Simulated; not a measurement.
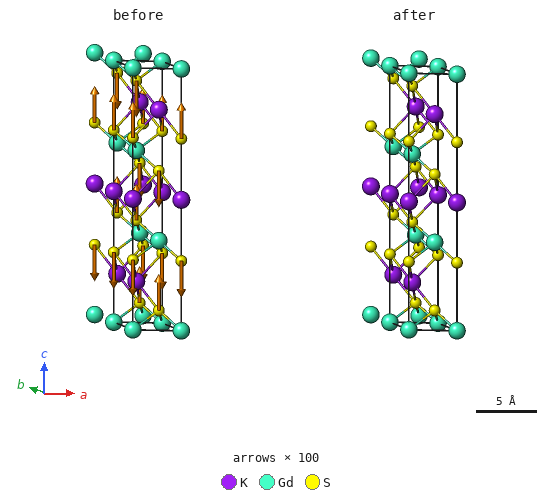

The structure of crystalline KGdS$_{2}$ (built on the NaFeO2 type) before (left) and after (right) a relaxation, at one scale. The orange arrows give the displacements (the part carried along by the change of the cell is left out), magnified 100 times.

Style: ball-and-stick. Shown: the conventional cell (3 times the calculation's cell), repeated 1 × 2 × 1 with one cell outlined, slightly off an axis. Lengths and directions refer to the drawn axes.

Method: DFT PBEsol, scalar-relativistic, plane waves, PAW. Set-up: plane-wave cutoff 420 eV; k-point mesh 10 × 10 × 10; occupations gaussian; smearing width 0.05 eV; collinear spin; cell and atoms relaxed; force threshold 0.01 eV/Å; at most 60 steps.

Question: Describe what moved and what it gained.

Answer: The largest moves relative to the cell, 0.031 Å, are those of S atoms. Gd and K stay in place. Cell: a = b 4.068 → 4.042 Å (−0.7 %), c 22.154 → 21.706 Å (−2.0 %). Volume −3.3 %. Some distances before and after: K–S 3.229 → 3.166 Å, Gd–S 2.774 → 2.762 Å. The space group stays R-3m (No. 166). After 3 accepted moves (4 points after the start) the energy has fallen by 4.2 meV per atom. The largest force component goes from 0.059 to 0.0029 eV/Å. Pressure: −1.22 GPa at the start and 0.00 GPa at the end. The SCF was repeated once at an unchanged geometry on a basis and grid sized afresh for the cell, which shifted the energy by 0.1 meV per atom at most.

Timing: the PBEsol cell relaxation behind this (4 atoms in its input) took 93 s on 4 threads (processor not recorded). The program was a development build.
